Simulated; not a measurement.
# Run report: AlGaP$_{2}$, band-structure calculation (part 2 of 2)

AlGaP$_{2}$ (Pmn2₁, 8 atoms in the cell); DFT, HSE06, plane waves, PAW, no spin polarisation; cutoff 420 eV, 4×2×4 k-mesh, fixed occupations. The structure was built on a prototype by a generator; it need not be a known phase. The geometry comes from this level: r2SCAN.

Geometry of the input (Å; fractional positions):
```
3.8667  0.0000  0.0000
0.0000  7.7303  0.0000
0.0000  0.0000  5.4630
Al 0.0000  0.6252  -0.0004
P  0.5000  0.6254  0.7497
Al 0.5000  0.3748  0.4996
P  0.0000  0.3746  0.2497
Ga 0.0000  0.1241  0.0002
P  0.5000  0.1249  0.7506
Ga 0.5000  0.8759  0.5002
P  0.0000  0.8751  0.2506
```

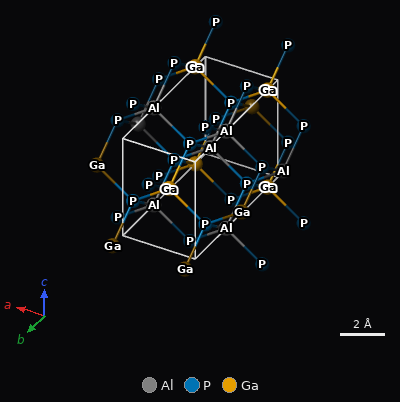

*The structure (ball-and-stick view of the cell of the calculation, seen at an oblique angle; neighbours outside the cell are drawn fainter). An atom can appear more than once, as a periodic image.*

The program's output, continued:
```
SCF iter   1: F=—  HF=-11671.971242 eV  |F-HF|=—  |Δ(HF+E_count)|=         —  Δρ=9.28e-3  dr2=5.89e-2  ethr=4.89e-7  ⟨swp⟩=8.7  Hψ=3660  notcnv=0
preconditioner: auto → none  [insulator: Δε(μ)=2.240 eV  Ē_g=14.112 eV  n_scr=32 (ndim 8)  ℏωp=21.0 eV  f_vac=0.000]
SCF iter   2: F=—  HF=-11671.941856 eV  |F-HF|=—  |Δ(HF+E_count)|=   2.94e-2  Δρ=1.98e-3  dr2=6.98e-3  ethr=4.89e-7  ⟨swp⟩=5.8  Hψ=2766  notcnv=0  defer=1
SCF iter   3: F=—  HF=-11671.961193 eV  |F-HF|=—  |Δ(HF+E_count)|=   1.93e-2  Δρ=2.39e-3  dr2=3.80e-3  ethr=4.89e-7  ⟨swp⟩=5.4  Hψ=2563  notcnv=0  defer=2
SCF iter   4: F=—  HF=-11671.960606 eV  |F-HF|=—  |Δ(HF+E_count)|=   5.88e-4  Δρ=8.52e-4  dr2=6.49e-4  ethr=4.89e-7  ⟨swp⟩=4.0  Hψ=2155  notcnv=0
SCF iter   5: F=—  HF=-11671.960646 eV  |F-HF|=—  |Δ(HF+E_count)|=   4.05e-5  Δρ=1.81e-4  dr2=2.84e-4  ethr=4.89e-7  ⟨swp⟩=3.9  Hψ=1614  notcnv=0
SCF iter   6: F=—  HF=-11671.961192 eV  |F-HF|=—  |Δ(HF+E_count)|=   5.46e-4  Δρ=1.93e-4  dr2=3.93e-5  ethr=4.55e-7  ⟨swp⟩=4.2  Hψ=1877  notcnv=0
SCF iter   7: F=-11671.961173 eV  HF=-11671.961174 eV  |F-HF|=7.84e-7  |Δ(HF+E_count)|=   1.87e-5  Δρ=2.33e-5  dr2=3.01e-6  ethr=7.16e-8  ⟨swp⟩=4.0  Hψ=1678  notcnv=0
SCF 2 stopped early in 7 iterations: F = -11671.961173 eV  dr2 = 3.01e-6
  Residual-converged pass: ⟨swp⟩=4.1  Hψ=1863  notcnv=0  max |occ|·‖R‖ = 6.5e-6 eV (tolerance 6.7e-6 eV)  dr2=3.02e-6  dr2_onsite=1.12e-7  max |Δocc| = 0.0e0
  greatest PAW one-centre occupation: 0.995 electrons in one spin orbital (limit 2), on the Ga atom at site 4 (counted from 0), in its partial waves of l = 2
hybrid outer 1: dexx = +2.410e-2 eV, tail = 5.97e-5 eV
Exchange kernel: α = 0.2500, screened, ω = 0.2079 Å⁻¹, Wigner–Seitz truncation, v(0) = 1036.3170 eV·Å³, q-mesh 4×2×4, nearest image of the exchange supercell L = 15.46 Å, pair-density grid 18×36×24, without the augmentation charges, whose exchange is taken in its separable form by FFT convolution over the k-point mesh (sized by the pseudopotential files, 25×54×40 at the most), smooth part of the exact exchange by density-matrix convolution
Frozen-core exchange: fock
SCF iter   1: F=—  HF=-11671.960796 eV  |F-HF|=—  |Δ(HF+E_count)|=         —  Δρ=4.07e-5  dr2=5.23e-6  ethr=5.74e-7  ⟨swp⟩=3.3  Hψ=1371  notcnv=0
preconditioner: auto → none  [insulator: Δε(μ)=2.268 eV  Ē_g=13.984 eV  n_scr=32 (ndim 8)  ℏωp=21.0 eV  f_vac=0.000]
SCF iter   2: F=—  HF=-11671.960795 eV  |F-HF|=—  |Δ(HF+E_count)|=   6.37e-7  Δρ=1.45e-5  dr2=5.86e-7  ethr=9.51e-9  ⟨swp⟩=4.4  Hψ=1928  notcnv=0
SCF iter   3: F=—  HF=-11671.960797 eV  |F-HF|=—  |Δ(HF+E_count)|=   1.91e-6  Δρ=9.57e-6  dr2=2.06e-7  ethr=6.08e-10  ⟨swp⟩=5.2  Hψ=2081  notcnv=0  defer=6
SCF iter   4: F=—  HF=-11671.960797 eV  |F-HF|=—  |Δ(HF+E_count)|=   4.96e-8  Δρ=1.87e-6  dr2=2.27e-8  ethr=3.63e-10  ⟨swp⟩=3.0  Hψ=1599  notcnv=0
SCF iter   5: F=—  HF=-11671.960797 eV  |F-HF|=—  |Δ(HF+E_count)|=   1.12e-7  Δρ=1.85e-6  dr2=1.53e-8  ethr=1.28e-11  ⟨swp⟩=5.6  Hψ=2358  notcnv=0  defer=22
SCF iter   6: F=-11671.960797 eV  HF=-11671.960797 eV  |F-HF|=1.46e-10  |Δ(HF+E_count)|=   5.00e-9  Δρ=2.15e-7  dr2=7.17e-10  ethr=1.28e-11  ⟨swp⟩=4.2  Hψ=1850  notcnv=0  defer=2
SCF 3 converged in 6 iterations: F = -11671.960797 eV  dr2 = 7.17e-10
  Residual-converged pass: ⟨swp⟩=3.0  Hψ=1357  notcnv=0  max |occ|·‖R‖ = 8.8e-7 eV (tolerance 8.9e-7 eV)  dr2=7.19e-10  dr2_onsite=1.54e-10  max |Δocc| = 0.0e0
  greatest PAW one-centre occupation: 0.995 electrons in one spin orbital (limit 2), on the Ga atom at site 6 (counted from 0), in its partial waves of l = 2
hybrid outer 2: dexx = +2.278e-6 eV, tail = 3.14e-8 eV, Δε = 2.44e-3 eV (about 6.38e-5 eV left of the loop's levels), ΔF = 3.73e-3 eV/Å (tail 5.00e-4)
the search or the solves at the SCF's close seem to have found levels that the self-consistency loop had missed (the run counts 1). By its estimate they hold under 1e-12 electrons; where the run keeps them, the occupations were computed again with them
NSCF: frozen V_eff on 8 k-points
hybrid SCF converged: 2 outer / 13 inner (+4 warm-up), last move |dexx| = 2.28e-6 eV, tail = 3.14e-8 eV
Stability not checked: this state was not tested for a lower state beside it, because the functional holds exact exchange (a hybrid, or Hartree-Fock), whose exchange loop this test does not read (fock_operator; see scf.lower_state_search)
Free energy (F): -11671.960797 eV
Frozen-core exchange: fock
Harris-Foulkes:  -11671.960797 eV  (|F-HF|=1.46e-10)
Internal energy: -11671.960797 eV  (E = F + TS)
E sigma→0 (E₀):  -11671.960797 eV
Fermi energy:    5.555839 eV
--- Per-component energies (eV) ---
  E_band       = -214.796753
  E_kinetic    = 558.461004
  E_local      = -5393.740266  (includes V_loc(G=0)·N_el)
  E_nonlocal   = 1007.877795
  E_hartree    = 2497.559162
  E_xc         = -377.160772
  E_vxc        = -338.634478  (∫ρ·V_xc dr)
  E_exx        = -136.280234  (= α·E_x^exact, valence–valence)
  E_paw        = -7149.239908  (= ΣΔE_a)
  E_vpaw       = -771.318413  (= ΣTr[D̂ρ^β])
  E_aug_tail   = -0.000219  (compensation charges beyond the density's cutoff)
  E_ewald      = -2679.269549
  E_core_change = -0.167812  (= ΣΔE_core)
  E_smearing   = -0.000000  (= −TS)
  E_closure    = 0.000000  (closes the sum)
  Σ components = -11671.960797   (vs F -11671.960797, Δ=0.00e0)
--- Forces (eV/Å), atoms counted from 1 ---
  atom   1  Al     0.00000000    -0.00121279     0.00992000
  atom   2  P      0.00000000    -0.03248256     0.02250885
  atom   3  Al     0.00000000     0.00121279     0.00992000
  atom   4  P      0.00000000     0.03248256     0.02250885
  atom   5  Ga     0.00000000     0.00638611    -0.00642342
  atom   6  P      0.00000000     0.03514276    -0.02601747
  atom   7  Ga     0.00000000    -0.00638611    -0.00642342
  atom   8  P      0.00000000    -0.03514276    -0.02601747
  max |Σ_I F_I| component: 2.41e-5 eV/Å
--- Stress (GPa, compression-positive) ---
        0.601898       0.000000       0.000000
        0.000000       0.650759       0.000000
        0.000000       0.000000      -0.086493
  P = ⅓ Tr σ = 0.3887 GPa (3.887 kbar)
--- Band table (eV; the first three rows and the last of 18) ---
  k-point 0: bands = ["-11.3696", "-11.3310", "-11.3232", "-11.3054", "-11.2889", "-11.2763", "-11.2389", "-11.2239", "-11.2188", "-11.2101", "-7.6915", "-5.8100", "-5.7817", "-4.7872", "-1.1129", "0.2666", "0.3881", "2.1987", "2.2057", "2.9305", "2.9421", "4.4197", "4.4333", "5.5438", "5.5507", "5.5558", "7.8243", "8.4190", "8.9417", "9.9376", "10.0193", "10.6720"]
  k-point 1: bands = ["-11.3647", "-11.3374", "-11.3194", "-11.3020", "-11.2955", "-11.2818", "-11.2357", "-11.2248", "-11.2166", "-11.2107", "-7.4216", "-5.7789", "-5.7042", "-5.4637", "-0.7084", "-0.5550", "0.1987", "3.1923", "3.1971", "3.3967", "3.4233", "4.2528", "4.4443", "4.4765", "4.9585", "4.9795", "8.0774", "8.8718", "9.3190", "9.6464", "10.0577", "10.4238"]
  k-point 2: bands = ["-11.3519", "-11.3519", "-11.3087", "-11.3087", "-11.2928", "-11.2928", "-11.2293", "-11.2293", "-11.2129", "-11.2129", "-6.6523", "-6.6523", "-5.6157", "-5.6157", "-1.0943", "-1.0943", "2.0667", "2.0667", "3.9217", "3.9217", "3.9384", "3.9384", "4.5342", "4.5342", "4.5510", "4.5510", "8.4139", "8.4139", "9.0278", "9.0278", "10.3516", "10.3516"]
  k-point 17: bands = ["-11.3621", "-11.3621", "-11.3046", "-11.3046", "-11.2812", "-11.2812", "-11.2261", "-11.2261", "-11.2179", "-11.2179", "-5.3403", "-5.3403", "-5.1606", "-5.1606", "-1.1287", "-1.1287", "-0.3767", "-0.3767", "2.3353", "2.3353", "2.5679", "2.5679", "3.6611", "3.6611", "3.7812", "3.7812", "9.8860", "9.8860", "10.4803", "10.4803", "10.6513", "10.6513"]
```

File bands.tsv:
```
# k_distance	band_0	band_1	band_2	band_3	band_4	band_5	band_6	band_7	band_8	band_9	band_10	band_11	band_12	band_13	band_14	band_15	band_16	band_17	band_18	band_19	band_20	band_21	band_22	band_23	band_24	band_25	band_26	band_27	band_28	band_29	band_30	band_31
# fermi_ev = 5.555839
# lock_threshold_ev = 1e-6
# [0, 0, 0] at k_distance = 0.000000
# [0.5, 0, 0] at k_distance = 0.812468
# [0.5, 0.5, 0] at k_distance = 1.218870
# [0, 0.5, 0] at k_distance = 2.031338
# [0, 0, 0.5] at k_distance = 2.735515
# [0.5, 0, 0.5] at k_distance = 3.547983
# [0.5, 0.5, 0.5] at k_distance = 3.954386
# [0, 0.5, 0.5] at k_distance = 4.766853
# levels_relative_to = fermi_ev
# free_energy_ev = -11671.960797
# largest_residual_norms_ev = 6.949e-4 9.304e-4 1.112e-3 1.114e-3 1.077e-3 1.082e-3 8.575e-4 9.482e-4 1.300e-3 1.305e-3 2.595e-4 2.649e-4 1.925e-4 1.926e-4 4.613e-4 4.620e-4 6.034e-4 6.284e-4 8.734e-4 8.743e-4 9.997e-4 1.001e-3 7.597e-4 7.741e-4 7.698e-4 7.715e-4 1.056e-3 1.582e-3 8.156e-4 1.065e-3 1.327e-3 1.349e-3
0.000000	-16.925431	-16.886821	-16.878993	-16.861252	-16.844734	-16.832180	-16.794700	-16.779690	-16.774681	-16.765905	-13.247354	-11.365802	-11.337534	-10.343025	-6.668722	-5.289270	-5.167753	-3.357133	-3.350148	-2.625375	-2.613699	-1.136148	-1.122581	-0.012050	-0.005126	0.000000	2.268466	2.863149	3.385852	4.381741	4.463504	5.116206
0.812468	-16.924189	-16.924189	-16.853977	-16.853977	-16.830889	-16.830889	-16.790864	-16.790864	-16.768639	-16.768639	-11.366947	-11.366947	-10.349887	-10.349887	-6.672472	-6.672472	-5.171396	-5.171396	-3.345611	-3.345611	-2.601221	-2.601221	-2.596991	-2.596991	-1.117855	-1.117855	2.277654	2.277654	2.812467	2.812467	4.438195	4.438195
1.218870	-16.924487	-16.924487	-16.853555	-16.853555	-16.830863	-16.830863	-16.790940	-16.790940	-16.768660	-16.768660	-11.033619	-11.033619	-10.848670	-10.848670	-6.085239	-6.085239	-5.240867	-5.240867	-3.040947	-3.040947	-2.958518	-2.958518	-2.447669	-2.447669	-2.372095	-2.372095	3.545334	3.545334	3.847098	3.847098	4.242556	4.242556
2.031338	-16.925296	-16.886220	-16.879765	-16.861233	-16.844931	-16.832212	-16.794632	-16.779696	-16.774611	-16.765961	-12.859006	-12.542548	-10.389749	-10.377797	-6.655001	-5.928275	-4.014734	-3.940108	-2.839413	-2.378781	-2.209353	-2.161647	-1.348348	-1.129649	-0.368733	-0.113700	2.980357	3.118792	4.295159	4.826971	5.269256	5.308502
2.735515	-16.907694	-16.907694	-16.864574	-16.864574	-16.848684	-16.848684	-16.785098	-16.785098	-16.768705	-16.768705	-12.208094	-12.208094	-11.171490	-11.171490	-6.650131	-6.650131	-3.489170	-3.489170	-1.634177	-1.634177	-1.617444	-1.617444	-1.021682	-1.021682	-1.004850	-1.004850	2.858023	2.858023	3.471995	3.471995	4.795735	4.795735
3.547983	-16.917763	-16.917763	-16.860926	-16.860926	-16.836890	-16.836890	-16.781803	-16.781803	-16.773730	-16.773730	-11.204729	-11.204729	-10.276397	-10.276397	-6.879392	-6.879392	-5.976481	-5.976481	-3.656530	-3.656530	-3.346855	-3.346855	-1.031526	-1.031526	-1.010280	-1.010280	3.036927	3.036927	5.268506	5.268506	5.620850	5.620850
3.954386	-16.917984	-16.917984	-16.860464	-16.860464	-16.836999	-16.836999	-16.781929	-16.781929	-16.773727	-16.773727	-10.896149	-10.896149	-10.716452	-10.716452	-6.684503	-6.684503	-5.932492	-5.932492	-3.220538	-3.220538	-2.987931	-2.987931	-1.894754	-1.894754	-1.774618	-1.774618	4.330133	4.330133	4.924485	4.924485	5.095470	5.095470
4.766853	-16.907259	-16.907259	-16.865043	-16.865043	-16.848691	-16.848691	-16.785089	-16.785089	-16.768698	-16.768698	-11.931630	-11.931630	-11.598864	-11.598864	-5.410992	-5.410992	-4.858758	-4.858758	-1.609866	-1.609866	-1.449468	-1.449468	-1.425204	-1.425204	-1.251847	-1.251847	3.721154	3.721154	4.164623	4.164623	5.533597	5.533597
```

Summary:

- outcome: converged
- space group (tolerance 0.01 Å): Pmn2₁ (31)
- electrons treated: 52
- free energy: −11671.9608 eV
- Fermi energy: 5.556 eV
- gap on the k-point mesh: 2.27 eV
- pressure: 0.39 GPa
- largest force (length of the vector): 0.044 eV/Å
- hardware: 4 threads of Arm Neoverse V2, 24 GiB of memory available, shared host
- wall time: 72 s (CPU time 4.4 min)
- peak memory: 2.6 GiB

The program warns: the exchange loop's threshold is looser than advised for the stress; the SCF threshold is looser than advised for the printed stress.
